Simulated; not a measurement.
**What a change does: single-point calculation on SiC**

System: SiC (Pm-3m, 2 atoms in the cell).
Method of the first run: DFT PBE, scalar-relativistic, plane waves, PAW, spin-polarised.

The structure was made by a generator, so it may or may not be a known phase. Text and figures count atoms from 1; the logs count them from 0 in places.

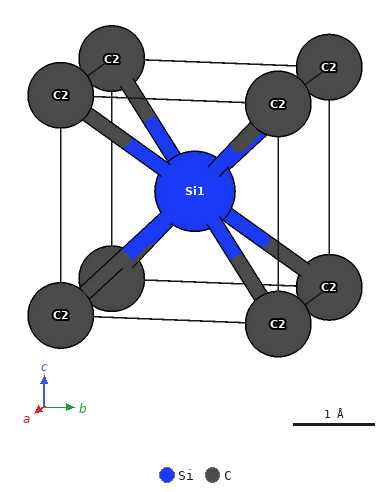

The input geometry (ball-and-stick view of the cell of the calculation, seen slightly off an axis; atoms are numbered from 1 in the order of the input). An atom can appear more than once, as a periodic image. Near neighbours in the periodic cell (some may lie outside the picture): Si has 8 C at 2.41 Å; C has 8 Si at 2.41 Å.

### The input, the first run
```yaml
crystal:
  lattice:
    - [2.78641804, 0.0, 0.0]
    - [0.0, 2.78641804, 0.0]
    - [0.0, 0.0, 2.78641804]
  atoms:
    - { symbol: Si, position: [0.5, 0.5, 0.5] }
    - { symbol: C, position: [0.0, 0.0, 0.0], spin: 1.0 }
basis:
  ecutwfc: 420
kpoints:
  mp_grid: { grid: [6, 6, 6] }
hamiltonian:
  xc: pbe
scf:
  occupations: { method: gaussian, width: 0.1 }
  lower_state_search: "off"
output:
  forces: true
  stress: true
  eigenvalues: true
  populations: true
magnetization:
  spin_polarized: true
```

Command:
```bash
dft run input.yaml --threads 1 --pin off --max-ram 2560MiB --backend cpu --events-out ev --progress --plain --runs-dir out
```

Hardware: 1 thread of Intel Xeon (Sapphire Rapids), 16 GiB of memory available, shared host.

### Output, shortened to warnings, some set-up lines, iterations and results (the first run)
```
WARN: the starting moments were not kept: the SCF closed with an absolute magnetisation of 9.0e-7 μB, where they sum to 1 μB in size (1 site). That is at most 0.1 of that sum. Measured as dr2_m measures the in/out step, that magnetisation stands 3.7e-13 eV from none, at or under the dr2_threshold of 1.0e-7 eV: it is no larger than a step whose dr2_m would equal this threshold. The system may hold …
Basis set: ecut = 420 eV, 437 PW (Γ), exchange–correlation on 40×40×40 points (8 copies of the dense FFT grid, shifted against one another)
Symmetry: 48 space group operations
k-points: 20 of 216
Initial density: superposition of atomic densities (chi_scale 0.1, normalization cell)
[...]
SCF iter   1: F=—  HF=-883.040394 eV  |F-HF|=—  |Δ(HF+E_count)|=         —  Δρ=4.75e-2 (↑2.70e-2 ↓4.75e-2)  dr2=1.68e0  dr2_m=5.95e-2  M=0.483 μB ∫|m|=0.509 μB  β_m=0.30  …
SCF iter   2: F=—  HF=-882.712326 eV  |F-HF|=—  |Δ(HF+E_count)|=   3.28e-1  Δρ=2.61e-2 (↑2.61e-2 ↓1.72e-2)  dr2=5.43e-2  dr2_m=7.76e-2  M=0.352 μB ∫|m|=0.367 μB  β_m=0.30  …
SCF iter   3: F=—  HF=-882.740815 eV  |F-HF|=—  |Δ(HF+E_count)|=   2.85e-2  Δρ=1.88e-2 (↑1.88e-2 ↓1.52e-2)  dr2=2.00e-2  dr2_m=5.06e-2  M=0.308 μB ∫|m|=0.320 μB  β_m=0.30  …
SCF iter   4: F=—  HF=-882.761499 eV  |F-HF|=—  |Δ(HF+E_count)|=   2.07e-2  Δρ=1.28e-2 (↑1.17e-2 ↓1.28e-2)  dr2=4.92e-4  dr2_m=2.97e-2  M=0.287 μB ∫|m|=0.295 μB  β_m=0.30  …
SCF iter   5: F=—  HF=-882.775415 eV  |F-HF|=—  |Δ(HF+E_count)|=   1.39e-2  Δρ=1.03e-2 (↑1.01e-2 ↓1.03e-2)  dr2=6.80e-5  dr2_m=2.06e-2  M=0.259 μB ∫|m|=0.265 μB  β_m=0.30  …
[... 9 lines ...]
SCF iter  15: F=-882.809436 eV  HF=-882.809436 eV  |F-HF|=8.27e-10  |Δ(HF+E_count)|=   2.88e-8  Δρ=4.16e-6 (↑4.16e-6 ↓2.68e-6)  dr2=1.37e-9  dr2_m=2.23e-9  M=-0.000 μB …
SCF iter  16: F=-882.809436 eV  HF=-882.809436 eV  |F-HF|=3.54e-11  |Δ(HF+E_count)|=   6.79e-9  Δρ=1.93e-6 (↑1.93e-6 ↓1.07e-6)  dr2=3.79e-10  dr2_m=4.26e-10  M=-0.000 μB …
SCF iter  17: F=-882.809436 eV  HF=-882.809436 eV  |F-HF|=7.28e-12  |Δ(HF+E_count)|=   1.37e-9  Δρ=6.06e-7 (↑6.06e-7 ↓3.08e-7)  dr2=4.63e-11  dr2_m=3.91e-11  M=-0.000 μB …
SCF iter  18: F=-882.809436 eV  HF=-882.809436 eV  |F-HF|=3.41e-13  |Δ(HF+E_count)|=  1.31e-10  Δρ=1.53e-8 (↑1.53e-8 ↓8.44e-9)  dr2=2.04e-14  dr2_m=2.72e-14  M=-0.000 μB …
SCF 1 converged in 18 iterations: F = -882.809436 eV  dr2 = 2.04e-14
SCF converged after 18 iterations
Magnetization: -0.0000 μB (4.0000 up, 4.0000 down)
Absolute magnetization: 0.0000 μB (∫|ρ↑−ρ↓|, with the PAW one-centre terms)
Spin contamination: 0.0000 ħ² per cell (⟨S²⟩ above its minimum at these occupations)
Per-site moments (μB) at R_I (Å): [(-7.244863922830786e-11, 0.9954073833838383), (-7.374856673353321e-7, 0.9954073833838383)]
Free energy (F): -882.809436 eV
Harris-Foulkes:  -882.809436 eV  (|F-HF|=3.41e-13)
Internal energy: -882.801678 eV  (E = F + TS)
E sigma→0 (E₀):  -882.805557 eV
Entropy (-TS):   -0.007758 eV (-3.879 meV/atom)
Fermi energy:    10.236451 eV
--- Per-component energies (eV) ---
  E_band       = 34.069711
  E_kinetic    = 120.028103
  E_local      = -57.633423  (includes V_loc(G=0)·N_el)
  E_nonlocal   = 51.584762
  E_hartree    = 15.444661
  E_xc         = -101.660125
  E_vxc        = -104.294573  (∫ρ·V_xc dr)
  E_paw        = -609.656495  (= ΣΔE_a)
  E_vpaw       = -6.504490  (= ΣTr[D̂ρ^β])
  E_aug_tail   = 0.000010  (compensation charges beyond the density's cutoff)
  E_ewald      = -300.909171
  E_smearing   = -0.007758  (= −TS)
  E_closure    = 0.000000  (closes the sum)
  Σ components = -882.809436   (vs F -882.809436, Δ=0.00e0)
--- Forces (eV/Å), atoms counted from 1 ---
  atom   1  Si     0.00000000    -0.00000000    -0.00000000
  atom   2  C     -0.00000000     0.00000000    -0.00000000
  max |Σ_I F_I| component: 7.40e-32 eV/Å
--- Stress (GPa, compression-positive) ---
      -19.630787       0.000000       0.000000
       -0.000000     -19.630787       0.000000
        0.000000      -0.000000     -19.630787
  P = ⅓ Tr σ = -19.6308 GPa (-196.308 kbar)
--- Löwdin populations: 2 sites ---
  site symbol       q [e]    m [muB]
     0     Si      3.3168     0.0000
     1      C      4.5700    -0.0000
  spilling = 0.014155 (of n_electrons = 8.000000)
```

The input of the second run differs as follows (lines with − go, lines with + come):
```diff
-    - { symbol: C, position: [0.0, 0.0, 0.0], spin: 1.0 }
+    - { symbol: C, position: [0.0, 0.0, 0.0] }
-  populations: true
-magnetization:
-  spin_polarized: true
```

What does this change do to the results?

The energy is the same within 0.01 meV per atom. The SCF takes 6 iterations against 18. The two runs start from different initial densities, which also moves the count.

### Output, shortened to warnings, some set-up lines, iterations and results (the second run)
```
Basis set: ecut = 420 eV, 437 PW (Γ), exchange–correlation on 40×40×40 points (8 copies of the dense FFT grid, shifted against one another)
Symmetry: 48 space group operations
k-points: 20 of 216
Initial density: superposition of atomic densities (neutral atoms: chi_scale 0, normalization atom), corrected by the library's trained network
[...]
SCF iter   1: F=—  HF=-882.818325 eV  |F-HF|=—  |Δ(HF+E_count)|=         —  Δρ=1.13e-2  dr2=4.10e-2  ethr=1.77e-3  ⟨swp⟩=5.7  Hψ=2690  notcnv=0  defer=2
SCF iter   2: F=—  HF=-882.814026 eV  |F-HF|=—  |Δ(HF+E_count)|=   4.30e-3  Δρ=8.12e-3  dr2=2.12e-2  ethr=5.13e-4  ⟨swp⟩=1.0  Hψ=400  notcnv=0  defer=3
SCF iter   3: F=—  HF=-882.809525 eV  |F-HF|=—  |Δ(HF+E_count)|=   4.50e-3  Δρ=1.32e-3  dr2=5.50e-4  ethr=2.65e-4  ⟨swp⟩=1.1  Hψ=189  notcnv=0  defer=3
SCF iter   4: F=—  HF=-882.809403 eV  |F-HF|=—  |Δ(HF+E_count)|=   1.22e-4  Δρ=8.71e-5  dr2=1.11e-6  ethr=6.87e-6  ⟨swp⟩=1.3  Hψ=197  notcnv=0  defer=3
SCF iter   5: F=—  HF=-882.809436 eV  |F-HF|=—  |Δ(HF+E_count)|=   3.33e-5  Δρ=1.11e-5  dr2=3.21e-8  ethr=1.39e-8  ⟨swp⟩=2.4  Hψ=264  notcnv=0  defer=3
SCF iter   6: F=-882.809436 eV  HF=-882.809436 eV  |F-HF|=2.93e-11  |Δ(HF+E_count)|=   3.39e-9  Δρ=1.17e-6  dr2=1.99e-10  ethr=4.01e-10  ⟨swp⟩=5.6  Hψ=1020  notcnv=0
SCF 1 converged in 6 iterations: F = -882.809436 eV  dr2 = 1.99e-10
SCF converged after 6 iterations
Free energy (F): -882.809436 eV
Harris-Foulkes:  -882.809436 eV  (|F-HF|=2.93e-11)
Internal energy: -882.801678 eV  (E = F + TS)
E sigma→0 (E₀):  -882.805557 eV
Entropy (-TS):   -0.007758 eV (-3.879 meV/atom)
Fermi energy:    10.236457 eV
--- Per-component energies (eV) ---
  E_band       = 34.069744
  E_kinetic    = 120.028057
  E_local      = -57.633325  (includes V_loc(G=0)·N_el)
  E_nonlocal   = 51.584736
  E_hartree    = 15.444622
  E_xc         = -101.660119
  E_vxc        = -104.294565  (∫ρ·V_xc dr)
  E_paw        = -609.656487  (= ΣΔE_a)
  E_vpaw       = -6.504480  (= ΣTr[D̂ρ^β])
  E_aug_tail   = 0.000010  (compensation charges beyond the density's cutoff)
  E_ewald      = -300.909171
  E_smearing   = -0.007758  (= −TS)
  E_closure    = 0.000000  (closes the sum)
  Σ components = -882.809436   (vs F -882.809436, Δ=0.00e0)
--- Forces (eV/Å), atoms counted from 1 ---
  atom   1  Si     0.00000000     0.00000000     0.00000000
  atom   2  C     -0.00000000     0.00000000     0.00000000
  max |Σ_I F_I| component: 5.75e-31 eV/Å
--- Stress (GPa, compression-positive) ---
      -19.630741      -0.000000       0.000000
        0.000000     -19.630741       0.000000
        0.000000      -0.000000     -19.630741
  P = ⅓ Tr σ = -19.6307 GPa (-196.307 kbar)
```

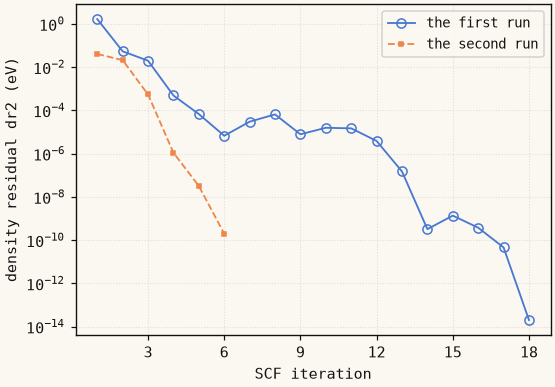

Convergence of the two runs: density residual dr2 against the SCF iteration. The first run takes 18 iterations in all, and the second run takes 6.

### The two runs side by side

```tsv
quantity	the first run	the second run
outcome	converged	converged
free energy per atom (eV)	−441.4047	−441.4047
energy per atom, smearing taken to zero (eV)	−441.4028	−441.4028
gap on the mesh (eV)	0.00	0.00
net moment of the cell (μB)	0.00	–
absolute moment of the cell (μB)	0.00	–
pressure (GPa)	−19.63	−19.63
largest force (eV/Å)	0.000	0.000
SCF iterations	18	6
irreducible k-points	20	20
plane waves at Γ	437	437
wall time (shared host)	1.9 s	1 s
```

For both runs: The cell is under a tension of 19.6 GPa at this level, so it is not at its volume of zero pressure. For the first run: Warnings: starting moments were lost or changed.
